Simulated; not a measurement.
Ti₂GeC

Input

```
crystal:
  lattice:
    - [1.5312216034, 0.8840512049, 6.4495580096]
    - [-1.5312216034, 0.8840512049, 6.4495580096]
    - [0.0, -1.7681024098, 6.4495580096]
  atoms:
    - { symbol: Ti, position: [0.2741247377, 0.2741247377, 0.2741247377] }
    - { symbol: Ti, position: [0.7258752623, 0.7258752623, 0.7258752623] }
    - { symbol: Ge, position: [0.5, 0.5, 0.5] }
    - { symbol: C, position: [0.0, 0.0, 0.0] }
basis:
  ecutwfc: 420
kpoints:
  mp_grid: { grid: [18, 18, 18] }
hamiltonian:
  xc: pbesol
scf:
  occupations: { method: gaussian, width: 0.1 }
output:
  forces: true
  stress: true
  eigenvalues: true
  write_density: true
  write_potential: true
  elf: true
  volumetric_format: npy
relax:
  adjacent_minimum: "off"
  f_tol: 0.01
  max_steps: 80
  cell: { stress_tol: 0.05 }
```

Run with:

```sh
dft run input.yaml --threads 1 --pin off --max-ram 2560MiB --backend cpu --events-out ev --progress --plain --runs-dir out
```

Below, planes, directions and counts refer to the conventional cell (a = 3.06 Å, b = 3.06 Å, c = 19.46 Å, α = 90.00°, β = 90.00°, γ = 120.00°).

The fields are those of the run's last geometry, not of the input's.

Space group R-3m; started from the layered alpha-NaFeO2_166 prototype, which need not be the ambient phase; computed without spin polarisation.

Computed with DFT PBEsol, scalar-relativistic, plane waves, PAW.

Predict the valence pseudo-density and electron localisation function between the atoms.

Answer. Ti–C (2.10 Å): the density is about 0.56 e/Å³ at the midpoint; the ELF peaks at about 0.75 in the valence shell of C, 0.7 Å from its nucleus, and is about 0.25 at the midpoint.
Ti–Ge (2.74 Å): ρ at the midpoint is about 0.26 e/Å³; the ELF is about 0.40 at the midpoint.
Ti–Ti (2.89 Å): ρ is about 0.25 e/Å³ halfway; the ELF is about 0.25 at the midpoint (no localised pair shows between them).

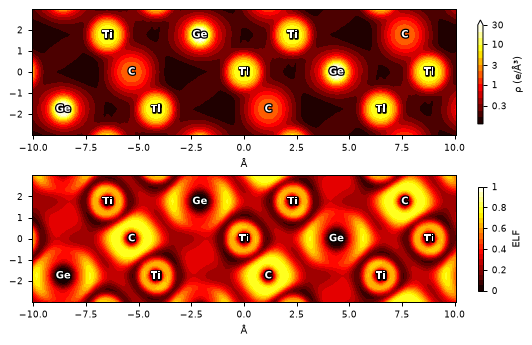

Computed valence pseudo-density and electron localisation function on the (110) plane of the conventional cell, in this order. 

Core electrons are frozen (PAW), and the valence fields are smoothed inside the atomic spheres.

Cost: the PBEsol cell relaxation behind this (4 atoms in its input) needed 4.2 min (wall time) on one thread of Arm Neoverse V1, with a peak memory of 0.88 GiB. The host was shared with other jobs. The program was a development build.
